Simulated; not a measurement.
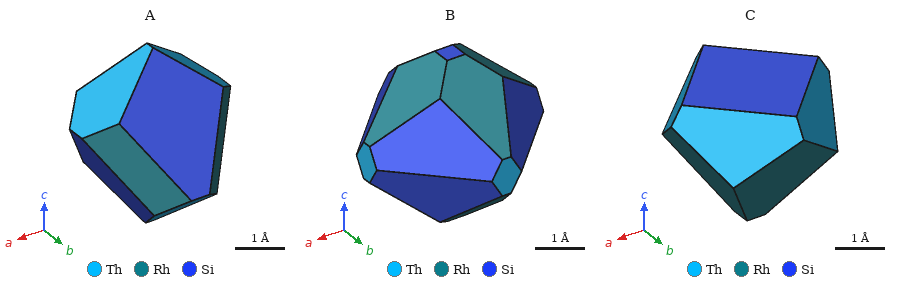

Computed Voronoi cells of the 3 sites of this structure, drawn to one scale and in one orientation; each face has the colour of the neighbour behind it.

ThSi2Rh2, space group I4/mmm (No. 139), a = 4.119 Å, b = 4.119 Å, c = 10.154 Å, α = 90.00°, β = 90.00°, γ = 90.00°

```csv
site,Wyckoff,x,y,z
Th,2a,0.0000,0.0000,0.0000
Rh,4d,0.0000,0.5000,0.2500
Si,4e,0.0000,0.0000,0.3787
```

Source: the geometry relaxed at fixed volume with DFT PBE, scalar-relativistic, plane waves, PAW.

Question: Which cell belongs to which site?

Answer: A is Rh (12 faces above 1 % of the solid angle, 16.0 Å³, facing Si 56 %, Rh 22 %, Th 21 %); B is Th (16 faces above 1 % of the solid angle, 22.5 Å³, facing Si 55 %, Rh 42 %, Th 3 %); C is Si (9 faces above 1 % of the solid angle, 15.8 Å³, facing Rh 56 %, Th 27 %, Si 16 %).

Run time: the PBE fixed-volume relaxation behind this (5 atoms in its input) needed 2.7 s on 8 threads of AMD EPYC 9R45 (Zen 5), with a peak memory of 0.68 GiB. The host was shared, and the program was a development build.
